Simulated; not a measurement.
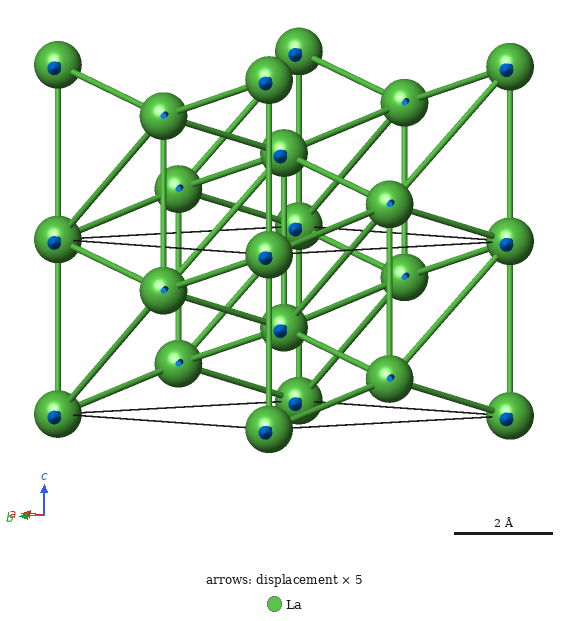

A relaxation of solid La (a generated structure, set up in I4_1/amd). The starting structure is drawn; blue arrows show the displacements (the part carried along by the change of the cell is left out), magnified 5 times.

The picture is a ball-and-stick view of the conventional cell (2 times the calculation's cell), repeated 1 × 1 × 2 with one cell outlined, seen from a free direction. Lengths and directions refer to the drawn axes.

Phase: beta-Sn type.

These are results of an electronic-structure code, DFT, RPBE, plane waves (420 eV) with PAW, scalar-relativistic, not measurements.

Input
```yaml
crystal:
  lattice:
    - [-3.3012070246, 3.3012070246, 1.8024590354]
    - [3.3012070246, -3.3012070246, 1.8024590354]
    - [3.3012070246, 3.3012070246, -1.8024590354]
  atoms:
    - { symbol: La, position: [0.0, 0.0, 0.0] }
    - { symbol: La, position: [0.75, 0.25, 0.5] }
hamiltonian:
  xc: rpbe
  pseudopotentials:
    kind: paw
    paw:
      La: "pseudopotentials/La.paw"
basis:
  ecutwfc: 420
  fft_grid_basis: typed
kpoints:
  mp_grid: { grid: [10, 10, 7], shift: [0, 0, 0] }
magnetization:
  spin_polarized: false
scf:
  occupations: { method: fermi_dirac, width: 0.1 }
relax:
  max_steps: 60
  f_tol: 0.01
  cell: {}
```

Command:
```bash
dft run input.yaml --threads 2 --pin off --max-ram 5120MiB --backend cpu --events-out ev --progress --plain --runs-dir out
```

**What happened in the run?**

The largest moves relative to the cell, 0.28 Å, are those of La1 and La2. La1 goes along [−1 1 0]. Cell: a = b 6.602 → 7.280 Å (+10.3 %), c 3.605 → 3.854 Å (+6.9 %), α 90.0° → 74.7°, β 90.0° → 74.7°, γ 90.0° → 54.6°. Volume +1.2 %. Among the contacts that change: La1–La1 5.004 → 3.855 Å, La1–La2 4.267 → 3.810 Å, La1–La2 (another image) 3.422 → 3.805 Å, La1–La1 (another image) 3.605 → 3.854 Å. New near contacts form: La1–La1 (5.00 → 3.85 Å), La2–La2 (5.00 → 3.85 Å). The space group (tolerance 0.01 Å) goes from I4_1/amd (No. 141) to C2/c (No. 15). The energy falls by 0.557 eV per cell of the calculation in 24 accepted moves (28 points after the start). Pressure: −0.45 GPa at the start and 0.01 GPa at the end. The SCF was repeated 4 times at an unchanged geometry on a basis and grid sized afresh for the cell, which shifted the energy by 68.1 meV per cell of the calculation at most.

Timing: the RPBE relaxation behind this (2 atoms in its input) took 3.6 min of wall time on 2 threads of Intel Xeon Platinum 8375C (Ice Lake). The host was shared, and the program was a development build.
